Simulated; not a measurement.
Co (Fm-3m, No. 225): the end point of a relaxation with the program, DFT, PBEsol, plane waves (420 eV) with PAW, scalar-relativistic; the starting structure was generated, so it need not be a known form of this composition.

```
Co
1.0
     3.40926    0.00000    0.00000
     0.00000    3.40926    0.00000
     0.00000    0.00000    3.40926
Co
4
Cartesian
  0.0000 0.0000 0.0000
  0.0000 1.7046 1.7046
  1.7046 0.0000 1.7046
  1.7046 1.7046 0.0000
```

What will a projected-potential map along [211] show? Computed as the sum of neutral-atom potentials (tabulated electron scattering factors, B = 0.5 Å²) projected along the beam and smoothed by 0.25 Å; brighter is more positive. The display is stretched by a gamma of 0.6; percentages refer to the linear signal.

The columns repeat on a rectangular net of 1.21 × 1.97 Å (plane group p2mm). All columns are alike (Co). The shortest distance between visible columns is 1.21 Å in projection. Along the beam the structure repeats every 4.18 Å (by the cell; the image doesn't show it).

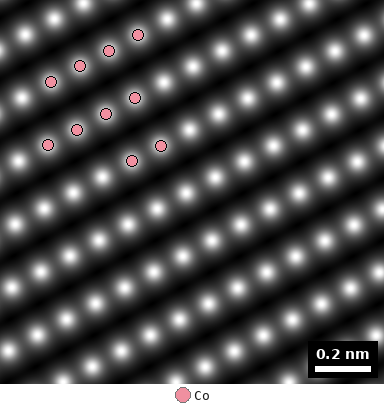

The simulated image, with the columns of the model marked in one corner.

Cost: the PBEsol relaxation behind this took 7.9 s (wall time) on 2 threads (processor not recorded). The program was a development build.
